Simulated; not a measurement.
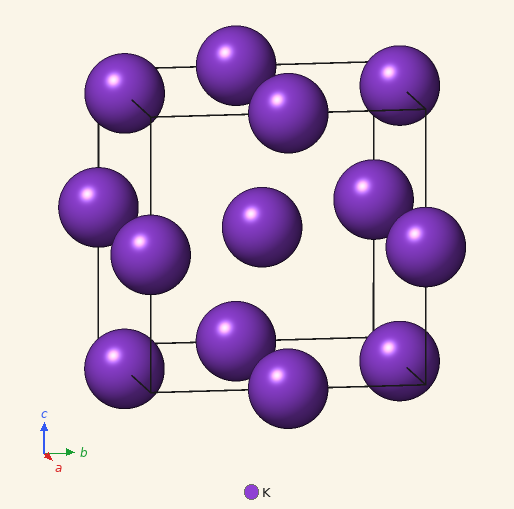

This spheres-only model is shown slightly off an axis. The drawn cell (a repeat of the simulation cell) is drawn as a box.

K, a = 6.664 Å, b = 6.664 Å, c = 6.664 Å, α = 90.21°, β = 89.79°, γ = 89.79°. Strictly the space group is R-3m (No. 166, within 0.01 Å). It is a distorted form of a face-centred cubic structure, space group Fm-3m (No. 225) within 0.25 Å: face-centred cubic (Cu type). Provenance: a structure type filled with this element by a generator (whether the element takes this form wasn't checked). Earlier steps of the study may have refined or changed the cell and positions. It went into a calculation with the program.

This one geometry was computed with an electronic-structure code (DFT, plane waves, PAW) at three levels of theory: LDA, PBE and r2SCAN.

**How does the band gap change with the level of theory?**

All levels give a metal.

**Collect the results in a table.**

| level | cutoff (eV) | k-mesh of the run's cell | gap (eV) | pressure (GPa) |
| --- | --- | --- | --- | --- |
| LDA | 420 | 12×12×12 | metal | -0.5 |
| PBE | 420 | 12×12×12 | metal | 0.0 |
| r2SCAN | 500 | 12×12×12 | metal | 0.1 |

Gaps are taken on the k-mesh, the band path or extra points of each run.

Wall times: LDA single point, 37 s; PBE single point, 38 s; r2SCAN single point, 87 s. They ran on one thread of Arm Neoverse N1. Launch command: `dft run input.yaml --threads 1 --pin off --max-ram 2560MiB --backend cpu --events-out ev --progress --plain --runs-dir out`. The times give a sense of scale, and aren't a controlled comparison. The hosts were shared, and the program was a development build.
